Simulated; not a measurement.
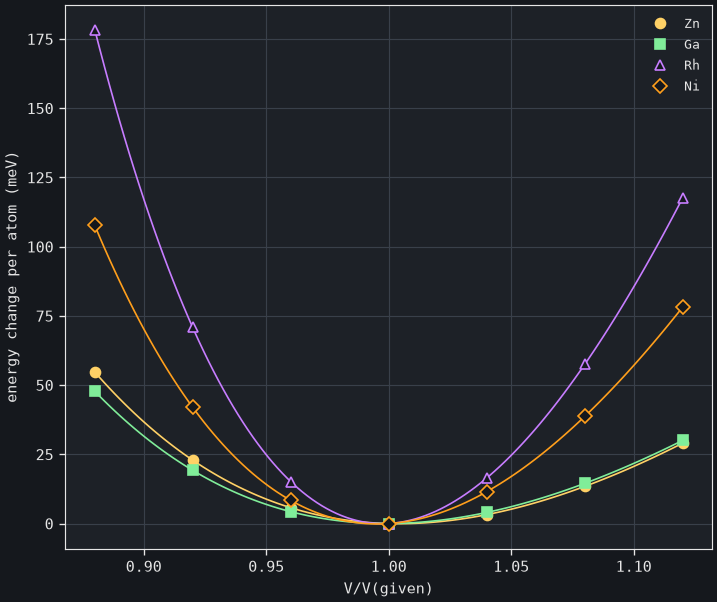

Energy change per atom against V/V(given), with one curve for each element, for Ga, Ni, Rh and Zn (all in space group Im-3m (No. 229)).

Settings that differ: Zn: k mesh 16×16×16; Ga: k mesh 15×15×15; Rh: k mesh 16×16×16; Ni: k mesh 18×18×18; V(given) differs: Zn 16.11 Å³/atom, Ga 19.92 Å³/atom, Rh 14.79 Å³/atom, Ni 11.25 Å³/atom.

The fitted equilibrium volumes, smallest first, are Ni 11.19, Rh 14.75, Zn 16.18, Ga 19.90 Å³/atom. The fitted bulk moduli, smallest first, are Ga 42, Zn 54, Ni 180, Rh 215 GPa.

Calculation: plane-wave DFT, scalar-relativistic PAW made under PBE with cores redone for the functional, no dispersion; the given relaxed cell is scaled uniformly, energy at zero smearing counts from the unscaled cell, pressure at the given Fermi-Dirac smearing is positive in compression. Level: RPBE, no spin polarisation.

| setting | value |
| --- | --- |
| wave cutoff | 420 eV |
| smearing width | 0.1 eV |

Caveats: held non-magnetic: a magnetic state may lie lower (Ni).

Input of one of the runs behind the figure:
```
crystal:
  lattice:
    - [-1.4818095225, 1.4818095225, 1.4818095225]
    - [1.4818095225, -1.4818095225, 1.4818095225]
    - [1.4818095225, 1.4818095225, -1.4818095225]
  atoms:
    - { symbol: Rh, position: [0.0, 0.0, 0.0] }
hamiltonian:
  xc: rpbe
  pseudopotentials:
    kind: paw
    paw:
      Rh: "pseudopotentials/Rh.paw"
basis:
  ecutwfc: 420
  fft_grid_basis: typed
kpoints:
  mp_grid: { grid: [16, 16, 16], shift: [0, 0, 0] }
magnetization:
  spin_polarized: false
scf:
  occupations: { method: fermi_dirac, width: 0.1 }
  lower_state_search: "off"
output:
  stress: true
```

Run times: 28 timed runs behind this (RPBE equation of state) took 0.61 to 1.5 s of wall time each (median 0.84 s), on 2 threads of Arm Neoverse V2 (where recorded). Some hosts were shared, and the program was a development build.
